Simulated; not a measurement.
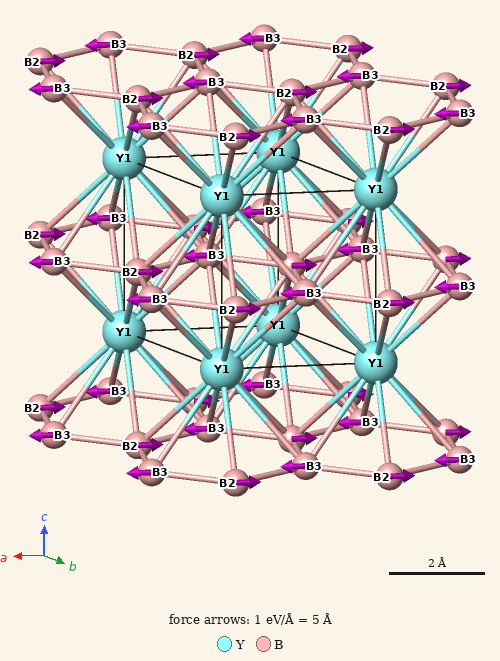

A changed version of solid YB2 (built on the AlB2 type), with the computed forces as purple arrows. Besides, the cell is strained by +1.0 % along [1 −3 0], −1.0 % along [3 2 0], none along the third axis (volume 0.0 %). The picture is a ball-and-stick view of the cell of the calculation, seen from a free direction.

Computed with an electronic-structure code, DFT PBE, scalar-relativistic, plane waves, PAW. Set-up: plane-wave cutoff 420 eV; k-point mesh 12 × 12 × 10; occupations gaussian; smearing width 0.05 eV; no spin polarisation.

How do the forces relate to the distortion?

The atoms keep their fractional coordinates. No relaxation follows. Some distances before and after: B–B 1.903 → 1.886 to 1.919 Å, B–Y 2.710 → 2.698 to 2.721 Å. The space group (tolerance 0.01 Å) goes from P6/mmm (No. 191) to P2/m (No. 10). The energy rises by 2.7 meV per atom. The pressure goes from 0.0 to 0.0 GPa. The principal stresses (compression positive) are 3.6 GPa along [3 2 0], 0.1 GPa along c, −3.5 GPa along [1 −3 0]. The largest forces, 0.11 eV/Å, act on B2 and B3; on B2 it points along −a. Both are metals.

Wall-clock times with 3 atoms in the input: PBE single point, 6.8 s; PBE cell relaxation, 14 s. They ran on 2 threads of Arm Neoverse V1. Each time covers all that its run computed. The hosts were shared, so the times are rough. The program was a development build.
